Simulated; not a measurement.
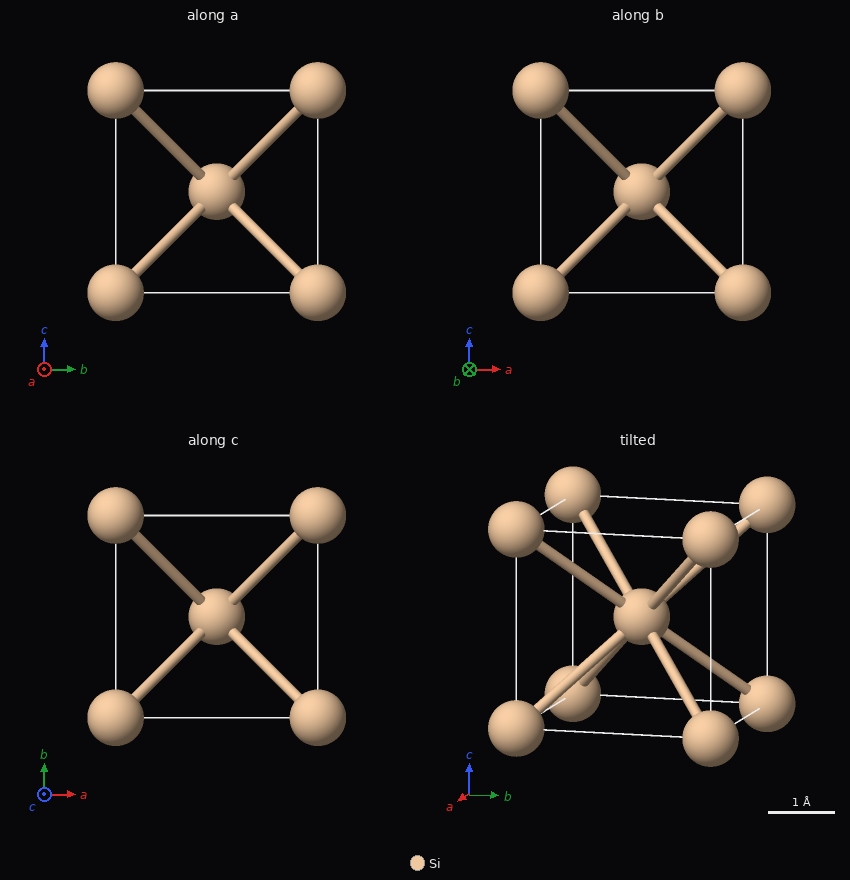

This ball-and-stick model is shown along the a axis, along the b axis, along the c axis and slightly off an axis. The lines enclose the conventional unit cell; boundary atoms appear with their images.

Lattice parameters: a = 3.0899 Å, b = 3.0899 Å, c = 3.0899 Å, α = 90.000°, β = 90.000°, γ = 90.000°.

**From the views, write a CIF with its space group and independent sites.**

```cif
data_structure
_symmetry_space_group_name_H-M 'I m -3 m'
_symmetry_Int_Tables_number 229
_cell_length_a 3.0899
_cell_length_b 3.0899
_cell_length_c 3.0899
_cell_angle_alpha 90.000
_cell_angle_beta 90.000
_cell_angle_gamma 90.000
_cell_volume 29.50
loop_
_atom_site_label
_atom_site_type_symbol
_atom_site_symmetry_multiplicity
_atom_site_Wyckoff_symbol
_atom_site_fract_x
_atom_site_fract_y
_atom_site_fract_z
_atom_site_occupancy
Si1 Si 2 a 0.0000 0.0000 0.0000 1
```

Provenance: a structure type filled with this element by a generator (whether the element takes this form wasn't checked). Earlier steps of the study may have refined or changed the cell and positions. The program was used for an electronic-structure calculation on it.

The run behind this took 1.7 s (wall time) on 2 threads of Arm Neoverse V1. The host was shared with other jobs. The program was a development build.
